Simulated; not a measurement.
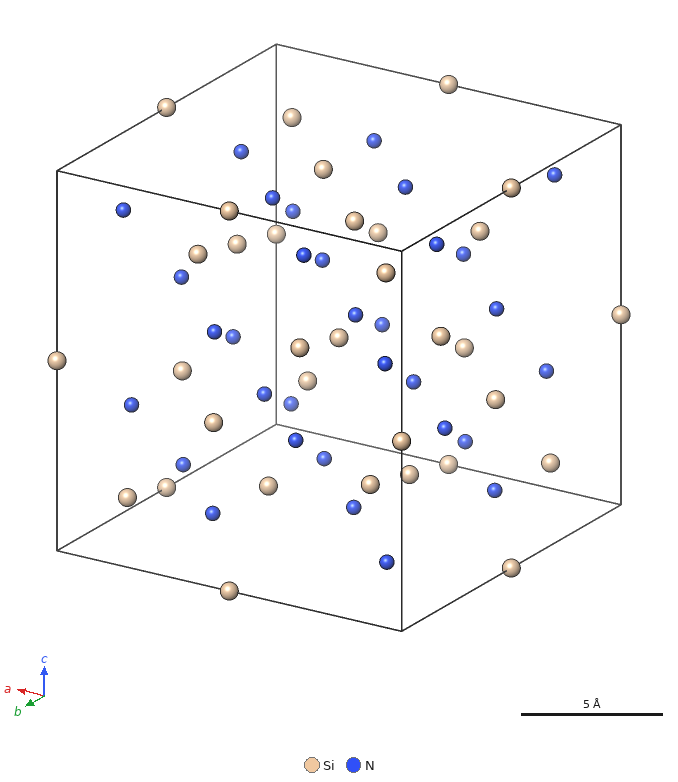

*The input geometry (ball-and-stick view of the cell 4 times as large as that of the calculation, set on its symmetry axes, seen at an oblique angle).*

## Field-gradient calculation, with input and output: Si$_{3}$N$_{4}$

System: Si$_{3}$N$_{4}$ (14 atoms in the cell).
Method: DFT, PBE, plane waves, PAW, no spin polarisation.

Some settings of this run were made unusual or wrong on purpose.

**What the program printed**
```
Engine: dft, aarch64-unknown-linux-gnu
Pseudopotentials: kind: paw
Pseudopotential: Si, paw, valence charge 4, recommended cutoff 420 eV (normal), Si.paw
Pseudopotential: N, paw, valence charge 5, recommended cutoff 420 eV (normal), N.paw
Functional definition: PBE
  parameter kappa = 0.804
  parameter beta = 0.06672455060314922
  exchange = pbe_x(kappa = kappa, mu = beta*pi^2/3)
  correlation = pbe_c(beta = beta)
Crystal: 14 atoms, lattice volume = 763.179 Å³
Basis set: ecut = 420 eV, 15009 PW (Γ), exchange–correlation on 144×144×144 points (8 copies of the dense FFT grid, shifted against one another)
Bands: 46, of which v1, the nominal top of the filled ones, is band 32 counted from 1 (31 counted from 0)
Symmetry: 48 space group operations
Space group: Fd-3m (ITA 227), of the structure as read, at distance tolerance 9.1e-5 Å
k-points: 16 of 216
Non-local potential: Si, projectors of the file, l = 0: 2, l = 1: 2, l = 2: 2
Non-local potential: N, projectors of the file, l = 0: 2, l = 1: 2, l = 2: 1
PAW form: soft (Blöchl's): semilocal exchange-correlation on the pseudo side does not see the compensation charge
PAW one-centre angular grid: Si, 110 points (default); XC on 64 Gauss nodes
PAW one-centre angular grid: N, 110 points (default); XC on 64 Gauss nodes
Initial density: superposition of atomic densities (neutral atoms: chi_scale 0, normalization atom), corrected by the library's trained network
Initial wavefunctions: pseudopotential atomic-orbital guess
Functional: x = pbe(κ = 0.804, μ = 0.2195149727645171), c = pbe(β = 0.06672455060314922)
SCF iter   1: F=—  HF=-6815.803141 eV  |F-HF|=—  |Δ(HF+E_count)|=         —  Δρ=1.16e-2  dr2=2.50e0  ethr=1.77e-3  ⟨swp⟩=8.2  Hψ=3225  notcnv=0  defer=1
preconditioner: auto → LDOS  [metal: Δε(μ)=0.004 eV  Ē_g=4.888 eV  σ=0.020 eV  W_gap=0.05  n_scr=64 (ndim 8)  ℏωp=10.8 eV  f_vac=0.202  D(μ)=57.15/eV (n_scr^D=644)  β→1.0]
SCF iter   2: F=—  HF=-6815.667961 eV  |F-HF|=—  |Δ(HF+E_count)|=   1.35e-1  Δρ=7.75e-3  dr2=6.91e-1  ethr=1.77e-3  ⟨swp⟩=5.1  Hψ=1227  notcnv=0  defer=26
SCF iter   3: F=—  HF=-6815.647508 eV  |F-HF|=—  |Δ(HF+E_count)|=   2.05e-2  Δρ=1.70e-3  dr2=2.43e-2  ethr=1.08e-3  ⟨swp⟩=4.4  Hψ=1278  notcnv=0  defer=26
SCF iter   4: F=—  HF=-6815.647180 eV  |F-HF|=—  |Δ(HF+E_count)|=   3.28e-4  Δρ=3.41e-4  dr2=9.67e-4  ethr=3.79e-5  ⟨swp⟩=3.7  Hψ=1052  notcnv=0  defer=32
SCF iter   5: F=—  HF=-6815.648557 eV  |F-HF|=—  |Δ(HF+E_count)|=   1.38e-3  Δρ=1.82e-4  dr2=6.64e-4  ethr=1.51e-6  ⟨swp⟩=3.2  Hψ=1212  notcnv=0  defer=30
SCF iter   6: F=—  HF=-6815.648552 eV  |F-HF|=—  |Δ(HF+E_count)|=   5.10e-6  Δρ=1.78e-5  dr2=3.78e-6  ethr=1.04e-6  ⟨swp⟩=2.0  Hψ=887  notcnv=0  defer=30
SCF iter   7: F=—  HF=-6815.648457 eV  |F-HF|=—  |Δ(HF+E_count)|=   9.54e-5  Δρ=1.87e-5  dr2=5.66e-6  ethr=5.90e-9  ⟨swp⟩=3.6  Hψ=1514  notcnv=0  defer=30
SCF iter   8: F=—  HF=-6815.648456 eV  |F-HF|=—  |Δ(HF+E_count)|=   3.01e-7  Δρ=4.58e-6  dr2=3.87e-7  ethr=5.90e-9  ⟨swp⟩=2.0  Hψ=883  notcnv=0  defer=30
SCF iter   9: F=-6815.648456 eV  HF=-6815.648456 eV  |F-HF|=6.83e-9  |Δ(HF+E_count)|=   2.43e-8  Δρ=8.16e-7  dr2=9.14e-9  ethr=1.56e-10  ⟨swp⟩=13.8  Hψ=3307  notcnv=0
SCF 1 converged in 9 iterations: F = -6815.648456 eV  dr2 = 9.14e-9
  greatest PAW one-centre occupation: 0.844 electrons in one spin orbital (limit 2), on the N atom at site 13 (counted from 0), in its partial waves of l = 0
```

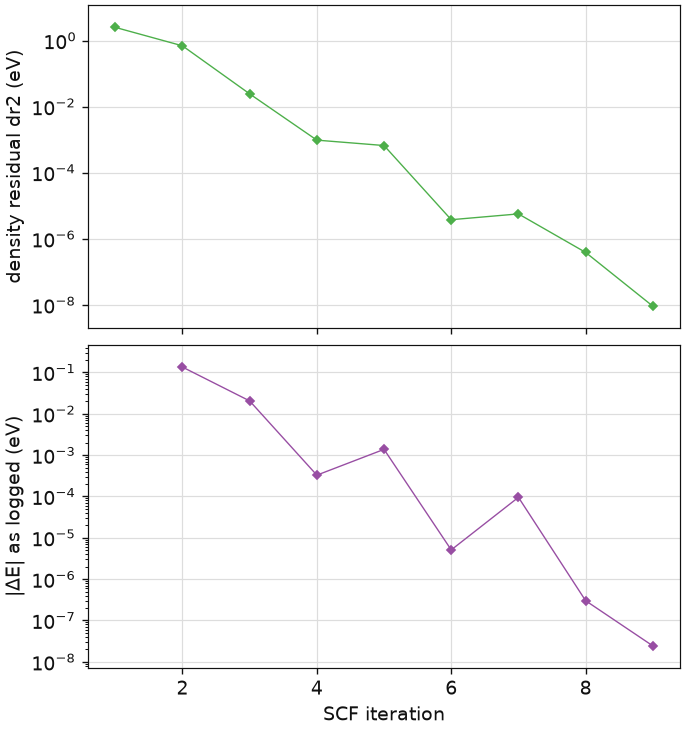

*Convergence of the self-consistent field: density residual dr2 and size of the energy change against the SCF iteration.*

The residual falls almost steadily, with no more than small rises.

```
SCF converged after 9 iterations
Free energy (F): -6815.648456 eV
Harris-Foulkes:  -6815.648456 eV  (|F-HF|=6.83e-9)
Internal energy: -6815.554314 eV  (E = F + TS)
E sigma→0 (E₀):  -6815.601385 eV
Entropy (-TS):   -0.094143 eV (-6.724 meV/atom)
Fermi energy:    -2.783345 eV
--- Per-component energies (eV) ---
  E_band       = -447.697573
  E_kinetic    = 1104.371735
  E_local      = -3087.022684  (includes V_loc(G=0)·N_el)
  E_nonlocal   = 532.661723
  E_hartree    = 962.426963
  E_xc         = -733.876380
  E_vxc        = -783.346730  (∫ρ·V_xc dr)
  E_paw        = -4068.397220  (= ΣΔE_a)
  E_vpaw       = -139.212197  (= ΣTr[D̂ρ^β])
  E_aug_tail   = 0.000666  (compensation charges beyond the density's cutoff)
  E_ewald      = -1525.719115
  E_smearing   = -0.094143  (= −TS)
  E_closure    = -0.000000  (closes the sum)
  Σ components = -6815.648456   (vs F -6815.648456, Δ=0.00e0)
--- Forces (eV/Å), atoms counted from 1 ---
  atom   1  Si     0.00000000    -0.00000000    -0.00000000
  atom   2  Si     0.00000000     0.00000000     0.00000000
  atom   3  Si     0.00000000     0.00000000     0.00000000
  atom   4  Si     0.00000000     0.00000000    -0.00000000
  atom   5  Si     0.00000000     0.00000000     0.00000000
  atom   6  Si     0.00000000    -0.00000000     0.00000000
  atom   7  N      0.05546371     0.05546371     0.05546371
  atom   8  N     -0.05546371     0.05546371     0.05546371
  atom   9  N     -0.05546371    -0.05546371     0.05546371
  atom  10  N      0.05546371    -0.05546371     0.05546371
  atom  11  N      0.05546371    -0.05546371    -0.05546371
  atom  12  N     -0.05546371    -0.05546371    -0.05546371
  atom  13  N     -0.05546371     0.05546371    -0.05546371
  atom  14  N      0.05546371     0.05546371    -0.05546371
  max |Σ_I F_I| component: 4.16e-17 eV/Å
--- Stress (GPa, compression-positive) ---
       -6.454164      -0.000000       0.000000
       -0.000000      -6.454164      -0.000000
        0.000000       0.000000      -6.454164
  P = ⅓ Tr σ = -6.4542 GPa (-64.542 kbar)
--- PAW observables at the nuclei: V_zz in 10²¹ V/m², potentials from the cell's mean, atoms counted from 1 ---
  atom   1  Si V_zz =    -0.247555   η = 0.0000   by run symmetry: allowed
            electrostatic potential = -1345.549019 V   contact ρ = 12833.660951 e/Å³
  atom   2  Si V_zz =    -0.247555   η = 0.0000   by run symmetry: allowed
            electrostatic potential = -1345.549019 V   contact ρ = 12833.660951 e/Å³
  atom   3  Si V_zz =    -0.247555   η = 0.0000   by run symmetry: allowed
            electrostatic potential = -1345.549019 V   contact ρ = 12833.660951 e/Å³
  atom   4  Si V_zz =    -0.247555   η = 0.0000   by run symmetry: allowed
            electrostatic potential = -1345.549019 V   contact ρ = 12833.660951 e/Å³
  atom   5  Si V_zz =    +0.000000   η = 0.0000   by run symmetry: forbidden
            electrostatic potential = -1345.599467 V   contact ρ = 12833.380661 e/Å³
  atom   6  Si V_zz =    +0.000000   η = 0.0000   by run symmetry: forbidden
            electrostatic potential = -1345.599467 V   contact ρ = 12833.380661 e/Å³
  atom   7  N  V_zz =    -1.042780   η = 0.0000   by run symmetry: allowed   C_q = -0.5154 MHz
            electrostatic potential = -502.785043 V   contact ρ = 1424.957350 e/Å³
  atom   8  N  V_zz =    -1.042780   η = 0.0000   by run symmetry: allowed   C_q = -0.5154 MHz
            electrostatic potential = -502.785043 V   contact ρ = 1424.957350 e/Å³
  atom   9  N  V_zz =    -1.042780   η = 0.0000   by run symmetry: allowed   C_q = -0.5154 MHz
            electrostatic potential = -502.785043 V   contact ρ = 1424.957350 e/Å³
  atom  10  N  V_zz =    -1.042780   η = 0.0000   by run symmetry: allowed   C_q = -0.5154 MHz
            electrostatic potential = -502.785043 V   contact ρ = 1424.957350 e/Å³
  atom  11  N  V_zz =    -1.042780   η = 0.0000   by run symmetry: allowed   C_q = -0.5154 MHz
            electrostatic potential = -502.785043 V   contact ρ = 1424.957350 e/Å³
  atom  12  N  V_zz =    -1.042780   η = 0.0000   by run symmetry: allowed   C_q = -0.5154 MHz
            electrostatic potential = -502.785043 V   contact ρ = 1424.957350 e/Å³
  atom  13  N  V_zz =    -1.042780   η = 0.0000   by run symmetry: allowed   C_q = -0.5154 MHz
            electrostatic potential = -502.785043 V   contact ρ = 1424.957350 e/Å³
  atom  14  N  V_zz =    -1.042780   η = 0.0000   by run symmetry: allowed   C_q = -0.5154 MHz
            electrostatic potential = -502.785043 V   contact ρ = 1424.957350 e/Å³
--- Band table (eV; the first three rows and the last of 16) ---
  k-point 0: bands = ["-14.1350", "-14.1026", "-14.0902", "-14.0902", "-14.0902", "-14.0844", "-14.0844", "-14.0844", "-9.1485", "-9.0577", "-9.0569", "-9.0569", "-9.0569", "-9.0208", "-3.4911", "-3.4865", "-3.4865", "-3.3844", "-3.3844", "-3.3844", "-3.2245", "-3.2245", "-3.2245", "-3.0820", "-3.0820", "-3.0820", "-2.8881", "-2.8881", "-2.8881", "-2.7704", "-2.7704", "-2.7704", "-2.7553", "-2.7553", "-2.7331", "-2.7331", "-2.7331", "-2.6877", "-2.0436", "-2.0436", "-2.0436", "-1.3710", "-1.3680", "-1.3680", "-1.3680", "-1.3499"]
  k-point 1: bands = ["-14.1324", "-14.1026", "-14.0921", "-14.0899", "-14.0899", "-14.0852", "-14.0848", "-14.0848", "-9.1415", "-9.0637", "-9.0568", "-9.0568", "-9.0538", "-9.0249", "-3.5275", "-3.4715", "-3.4715", "-3.3995", "-3.3817", "-3.3817", "-3.2417", "-3.2417", "-3.1474", "-3.0778", "-3.0584", "-3.0584", "-2.9041", "-2.9041", "-2.8992", "-2.7924", "-2.7924", "-2.7647", "-2.7647", "-2.7584", "-2.7438", "-2.7438", "-2.7386", "-2.6999", "-2.0122", "-1.9828", "-1.9828", "-1.5029", "-1.4165", "-1.4165", "-1.4123", "-1.3482"]
  k-point 2: bands = ["-14.1254", "-14.1056", "-14.0938", "-14.0889", "-14.0889", "-14.0877", "-14.0858", "-14.0858", "-9.1227", "-9.0765", "-9.0566", "-9.0566", "-9.0520", "-9.0328", "-3.5827", "-3.4495", "-3.4495", "-3.4055", "-3.3627", "-3.3627", "-3.2516", "-3.2516", "-3.0691", "-3.0563", "-3.0563", "-3.0342", "-2.9421", "-2.9421", "-2.9254", "-2.8576", "-2.8576", "-2.7558", "-2.7558", "-2.7503", "-2.7494", "-2.7362", "-2.7362", "-2.6966", "-1.9443", "-1.8694", "-1.8694", "-1.6121", "-1.5219", "-1.4948", "-1.4948", "-1.3170"]
  k-point 15: bands = ["-14.1094", "-14.1094", "-14.0992", "-14.0992", "-14.0880", "-14.0880", "-14.0844", "-14.0844", "-9.0830", "-9.0830", "-9.0694", "-9.0694", "-9.0460", "-9.0460", "-3.5610", "-3.5610", "-3.3581", "-3.3581", "-3.3094", "-3.3094", "-3.2412", "-3.2412", "-3.1812", "-3.1812", "-3.0390", "-3.0390", "-2.9688", "-2.9688", "-2.9343", "-2.9343", "-2.8141", "-2.8141", "-2.7472", "-2.7472", "-2.7030", "-2.7030", "-2.6743", "-2.6743", "-1.8372", "-1.8372", "-1.7135", "-1.7135", "-1.5989", "-1.5989", "-1.4069", "-1.4069"]
--- Löwdin populations: 14 sites ---
  site symbol       q [e]
     0     Si      3.5096
     1     Si      3.5096
     2     Si      3.5096
     3     Si      3.5096
     4     Si      3.4685
     5     Si      3.4685
     6      N      5.3605
     7      N      5.3605
     8      N      5.3605
     9      N      5.3605
    10      N      5.3605
    11      N      5.3605
    12      N      5.3605
    13      N      5.3605
  spilling = 0.002198 (of n_electrons = 64.000000)
```

**File populations.tsv**
```
# site	symbol	l	j	q
# orbitals = lowdin
# n_electrons = 64.000000
# spilling = 0.002198
0	Si	0_3S	-	1.978686
0	Si	1_3P	-	1.530899
1	Si	0_3S	-	1.978686
1	Si	1_3P	-	1.530899
2	Si	0_3S	-	1.978686
2	Si	1_3P	-	1.530899
3	Si	0_3S	-	1.978686
3	Si	1_3P	-	1.530899
4	Si	0_3S	-	1.974876
4	Si	1_3P	-	1.493583
5	Si	0_3S	-	1.974876
5	Si	1_3P	-	1.493583
6	N	0_2S	-	1.976040
6	N	1_2P	-	3.384472
7	N	0_2S	-	1.976040
7	N	1_2P	-	3.384472
8	N	0_2S	-	1.976040
8	N	1_2P	-	3.384472
9	N	0_2S	-	1.976040
9	N	1_2P	-	3.384472
10	N	0_2S	-	1.976040
10	N	1_2P	-	3.384472
11	N	0_2S	-	1.976040
11	N	1_2P	-	3.384472
12	N	0_2S	-	1.976040
12	N	1_2P	-	3.384472
13	N	0_2S	-	1.976040
13	N	1_2P	-	3.384472
```

This output came from the following input.

**The input**
```yaml
crystal:
  lattice:
    - [0.0, 7.2532412, 7.2532412]
    - [7.2532412, 0.0, 7.2532412]
    - [7.2532412, 7.2532412, 0.0]
  atoms:
    - { symbol: Si, position: [0.125, 0.125, 0.125] }
    - { symbol: Si, position: [0.625, 0.125, 0.125] }
    - { symbol: Si, position: [0.125, 0.125, 0.625] }
    - { symbol: Si, position: [0.125, 0.625, 0.125] }
    - { symbol: Si, position: [0.5, 0.5, 0.5] }
    - { symbol: Si, position: [0.75, 0.75, 0.75] }
    - { symbol: "N", position: [0.8822201174, 0.8822201174, 0.8822201174] }
    - { symbol: "N", position: [0.8966603523, 0.3677798826, 0.3677798826] }
    - { symbol: "N", position: [0.8822201174, 0.8822201174, 0.3533396477] }
    - { symbol: "N", position: [0.3677798826, 0.8966603523, 0.3677798826] }
    - { symbol: "N", position: [0.3533396477, 0.8822201174, 0.8822201174] }
    - { symbol: "N", position: [0.3677798826, 0.3677798826, 0.3677798826] }
    - { symbol: "N", position: [0.8822201174, 0.3533396477, 0.8822201174] }
    - { symbol: "N", position: [0.3677798826, 0.3677798826, 0.8966603523] }
kpoints:
  mp_grid: { grid: [6, 6, 6] }
scf:
  occupations: { method: fermi_dirac, width: 0.02 }
  max_iter: 100
hamiltonian:
  xc: pbe
  pseudopotentials: { kind: paw }
output:
  forces: true
  stress: true
  populations: true
  efg:
    quadrupole_moments_barn: { "N": 0.02044 }
    contact_densities: true
```

Run as:
```bash
dft run input.yaml --threads 1 --pin off --max-ram 2560MiB --backend cpu --events-out ev --progress --plain --runs-dir out
```

**Outcome**

| quantity | value |
| --- | --- |
| outcome | converged |
| space group (tolerance 0.01 Å) | Fd-3m (227) |
| electrons treated | 64 |
| free energy | −6815.6485 eV |
| Fermi energy | −2.783 eV |
| pressure | −6.45 GPa |
| field gradient V_zz (10²¹ V/m²) | Si −0.25, Si −0.25, Si −0.25, Si −0.25, Si 0.0000, Si 0.0000, N −1.04, N −1.04 (the first 8 of 14 sites) |
| largest force (length of the vector) | 0.096 eV/Å |
| hardware | 1 thread of an Arm (aarch64) CPU, shared host |
| wall time | 69 s |
| peak memory | 1 GiB |

**Diagnosis**

A setting was made wrong on purpose: a lattice typed in bohr (`crystal.lattice`). Numbers in bohr are read as ångström, so the cell is 1.89 times too large and the atoms hardly bond. The program still converged; that alone doesn't make its numbers results for the intended system.
